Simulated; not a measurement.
System: AlFe, space group Pm-3m (No. 221) (one of a set of cubic test structures, which need not be the stable phase).

One of the inputs:
```
crystal:
  lattice:
    - [2.850737674649, 0.0, 0.0]
    - [0.0, 2.850737674649, 0.0]
    - [0.0, 0.0, 2.850737674649]
  atoms:
    - { symbol: Fe, position: [0.0, 0.0, 0.0] }
    - { symbol: Al, position: [0.5, 0.5, 0.5] }
kpoints:
  mp_grid: { grid: [4, 4, 4] }
hamiltonian:
  xc: hse06
  pseudopotentials: { kind: paw, source: dft }
scf:
  occupations: { method: fermi_dirac, width: 0.1 }
  convergence: { dr2_threshold: "1e-10 eV" }
  exx: { energy_threshold: "2e-8 eV", singularity: regularized }
output:
  forces: true
  stress: true
  eigenvalues: true
```

Run as:
```bash
dft run input.yaml --threads 2
```

Calculation (development build): equation of state of a cubic crystal from periodic Kohn-Sham density functional theory without spin, third-order Birch-Murnaghan fit to the free energies; pressure corrected for the finite basis. Level: HSE06.

- structure type: CsCl
- atoms in cell: 2
- space group number: 221
- lattice centring: simple cubic
- k mesh: 4×4×4
- occupation method: Fermi–Dirac
- occupation width: 0.1 eV
- wave cutoff: 900 eV
- datasets: hand-made PAW
- density tolerance: 1e-10 eV
- bands: 18
- density cutoff ratio: 4
- search for lower states: default
- exchange singularity: regularized

Describe the result: the energy above the lowest point and pressure against volume. The volume takes the values 10.87, 11.23, 11.58, 11.94, 12.29 Å³/atom.

A third-order Birch–Murnaghan fit gives V0 = 11.17 Å³/atom, B0 = 208 GPa and B′ = 4.4. The energy above the lowest point is 5.2 meV/atom at volume 10.87 Å³/atom and 61.2 meV/atom at 12.29 Å³/atom; the lowest computed point is at volume 11.23 Å³/atom (0.0 meV/atom), and no other minimum shows. The pressure falls from 5.9 GPa at volume 10.87 Å³/atom to −16.1 GPa at 12.29 Å³/atom, and changes sign near 11.18 Å³/atom.

| volume (Å³/atom) | energy above the lowest point (meV/atom) | pressure (GPa) |
| --- | --- | --- |
| 10.87 | 5.2 | 5.9 |
| 11.23 | 0.0 | −1.0 |
| 11.58 | 9.0 | −6.9 |
| 11.94 | 30.1 | −11.9 |
| 12.29 | 61.2 | −16.1 |

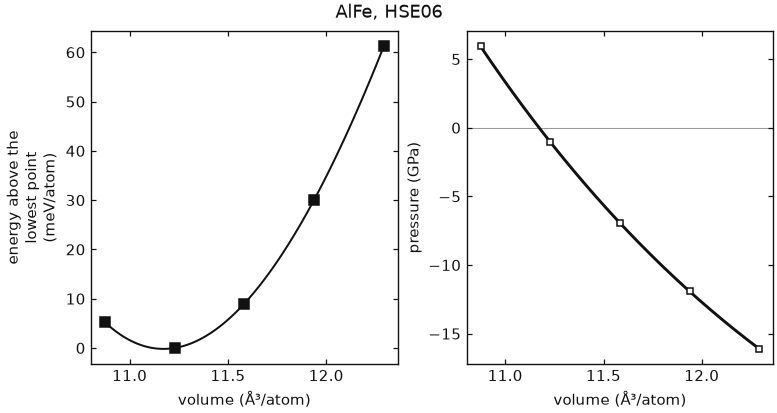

Caveats: coarse k-mesh, values are not converged in k; no spin polarisation, a magnetic state may lie lower.
